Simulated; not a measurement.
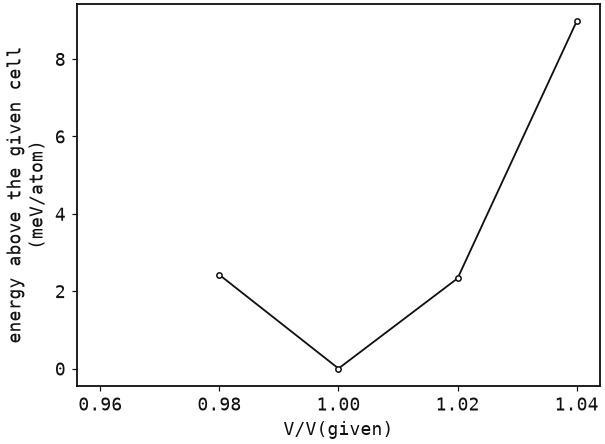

The plot gives the computed energy above the given cell against V/V(given) for LaP, space group Fm-3m (No. 225) (cell built by us, not taken from a database).

The given structure:
```xyz
2
Lattice="0.0000 3.0510 3.0510 3.0510 0.0000 3.0510 3.0510 3.0510 0.0000" Properties=species:S:1:pos:R:3 pbc="T T T"
La    3.0510    3.0510    3.0510
P     0.0000    0.0000    0.0000
```

Method: plane-wave density functional theory, PAW datasets, Gaussian smearing 0.05 eV: equation of state, the given zero-pressure cell scaled in volume with shape and atoms relaxed (as far as symmetry leaves them free). Level: RPBE, no spin polarisation. The state reached is without moments.

exact exchange fraction 0; fraction rule fixed; exchange screening 0 1/Å; wave cutoff 420 eV; k mesh 8×8×8.

V(given) is 28.40 Å³/atom.

The point at V/V(given) 0.96 is left out of the plot. What does the calculation give there?

```json
{"V/V(given)": "0.96", "energy above the given cell (meV/atom)": "10.15"}
```

Note: no spin-orbit coupling, which matters for these elements.

Time and hardware: 5 of the runs behind this (RPBE single point; inputs of 2 atoms) took 0.61 to 0.64 s of wall time each (median 0.63 s), on 4 threads of Arm Neoverse V1. The hosts were shared with other jobs. The program was a development build.
